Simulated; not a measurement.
System: YbN, space group Fm-3m, 2 atoms in the cell, rocksalt type.

Space group Fm-3m (No. 225). a = 4.785 Å, b = 4.785 Å, c = 4.785 Å, α = 90.00°, β = 90.00°, γ = 90.00°
| atom | site | symmetry | x | y | z |
| --- | --- | --- | --- | --- | --- |
| Yb | 4b | m-3m | 0.5000 | 0.0000 | 0.0000 |
| N | 4a | m-3m | 0.0000 | 0.0000 | 0.0000 |

Method: DFT LDA+U, scalar-relativistic, plane waves, PAW, Ueff = 8 eV on Yb f, spin-polarised, 7×7×7 k mesh, 420 eV cutoff, Gaussian smearing of 0.05 eV.

How will the Yb f shell be filled?

Counting eigenvalues over 0.6 as filled, Yb has 13 filled f states (f¹³), 7 up and 6 down; the eigenvalues sum to 13.0.

Start of the run: random orbitals: random, high filling. Such runs often end in metastable states, so this need not be the lowest one. The shell occupations typed at the start changed during the run. The occupations of the open shells lower the symmetry of the state. The cell is at −10 GPa in this functional. Spin-orbit coupling is left out, which matters for Yb.

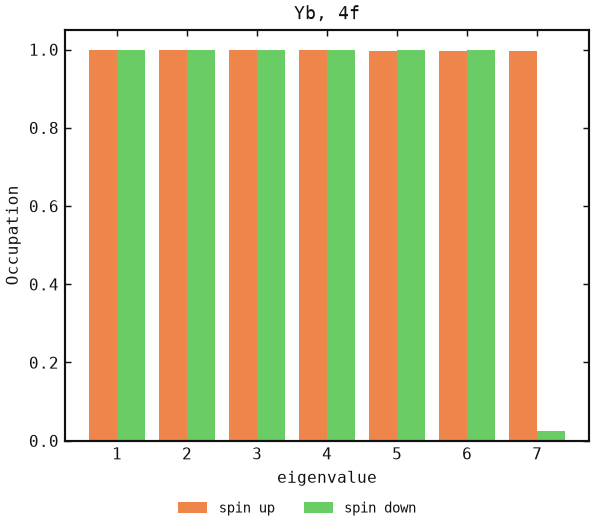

Eigenvalues of the local occupation matrix of the f shell (Löwdin-orthogonalised atomic projectors).

The run behind this (2 atoms in its input) took 36 s (wall time) on 2 threads of AMD EPYC 9R45 (Zen 5), with a peak memory of 0.83 GiB. Command: `dft run input.yaml --threads 2 --pin off --max-ram 3072MiB --backend cpu --events-out ev --progress --plain --runs-dir out`. The host was shared with other jobs. The program was a development build.
